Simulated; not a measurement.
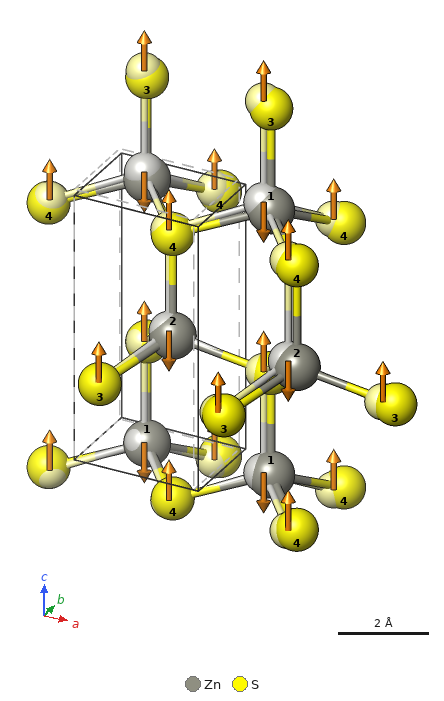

Solid ZnS (built on the wurtzite type) at its r2SCAN-relaxed geometry, drawn pale, and a changed version of it, drawn solid. The orange arrows show how the atoms are displaced (without the part that the change of the cell carries along), magnified 30 times. A ball-and-stick model of the cell of the calculation, repeated 2 × 1 × 1 with one cell outlined, seen slightly off an axis.

Method: DFT, r2SCAN, plane waves, PAW. Settings: plane-wave cutoff 500 eV; k-point mesh 12 × 12 × 4; occupations fixed; no spin polarisation.

### Describe the change and its computed effect.

The cell is strained by −2.2 % along c and +4.0 % across it (volume +5.7 %). The atoms and the free axis were relaxed with r2SCAN under that strain, and this is a single point on that geometry. It costs 28.8 meV per atom. Pressure: 0.0 GPa before, −3.7 GPa after. The principal stresses (compression positive) are 0.0 GPa along c and −5.6 GPa across it. The forces stay under 0.01 eV/Å. Some distances before and after: S–Zn 2.334 → 2.348 to 2.391 Å. The space group stays P6_3mc (No. 186).

Of two timed runs behind this (r2SCAN single point; inputs of 4 atoms), the shorter needed 8.9 s of wall time and the longer 9.2 s, on 2 threads of AMD EPYC 7R13 (Zen 3). The hosts were shared, so the times are rough. The program was a development build.
